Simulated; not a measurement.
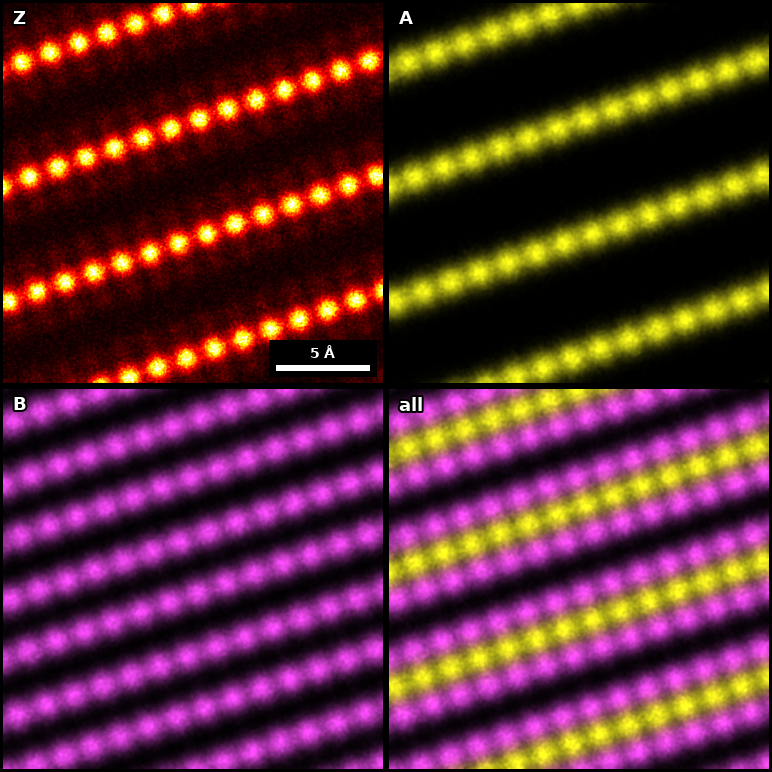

WS$_{2}$ (P-3m1, No. 164) along [210]. Panel Z: Simulated incoherent Z contrast: every atom adds Z^1.7 spread by a probe of 0.99 Å full width; channelling and multiple scattering are left out. The probe carries 15 % of its weight in a tail 2.5 times as wide. Shot noise was added. The other panels are simulated element maps (the number of atoms of one element along the beam, blurred by 1.3 Å, with counting noise; each on its own scale, no channelling); the last overlays them. Structure: a calculation's starting geometry; the starting structure was generated, so it need not be a known form of this composition.

```
CELL_PARAMETERS angstrom
3.22876 0.00000 0.00000
-1.61438 2.79619 0.00000
0.00000 0.00000 5.99365
ATOMIC_POSITIONS crystal
W 0.00000 0.00000 0.00000
S 0.33333 0.66667 0.25668
S 0.66667 0.33333 0.74332
```

Which element does each lettered map show?

A: W, B: S. The projected cell (1.61 × 5.99 Å, 90°) holds 3 columns: 2 of S and 1 of W. No column is shared by two of the mapped elements.

Time and hardware: the PBE single point behind this (3 atoms in its input) took 0.65 s on 4 threads of Arm Neoverse V1, with a peak memory of 0.33 GiB. The host was shared with other jobs. The program was a development build.
